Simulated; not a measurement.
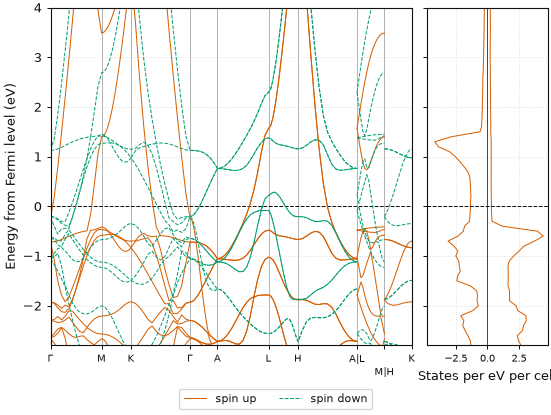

Band structure and density of states. Energies are counted from the Fermi level. Spin-down states are drawn negative.

Which of these calculations gave it?
A. HfRh$_{3}$, space group Pm-3m (No. 221), 4 atoms in the cell, AuCu3 type; PBE
B. Co, space group P6_3/mmc (No. 194), 2 atoms in the cell, hcp type; PBEsol
C. Ni, space group Fm-3m (No. 225), 1 atom in the cell, fcc type; LDA
D. Ga, space group Cmce, 4 atoms in the cell, alpha type; r2SCAN

Answer. B. A metal: bands cross the Fermi level along this path. Bands cross the Fermi level on Γ–M, K–Γ, Γ–A, A–L, L–H, H–A, L–M and H–K, and not on M–K. At H the nearest levels lie 0.21 eV below and 1.16 eV above the Fermi level. A hexagonal (primitive) lattice: the path Γ–M–K–Γ–A–L–H–A|L–M|H–K runs through the special points of its Brillouin zone. The two spin channels differ: the cell has a net moment of 3.2 μB, with spin up in the majority.

Computed with an electronic-structure code: DFT PBEsol, scalar-relativistic, plane waves, PAW, spin-polarised, 20×20×10 k mesh, 600 eV cutoff, Gaussian smearing of 0.05 eV.

Cost: 4 timed runs behind this took 5.5 to 54 s of wall time each, on 2 to 4 threads of Arm Neoverse V2 (where recorded). Of these: LDA single point, 5.5 s on 4 threads; r2SCAN single point (4 atoms), 54 s on 4 threads. This isn't a like-for-like benchmark. Some hosts were shared, so the times are rough. The program was a development build.
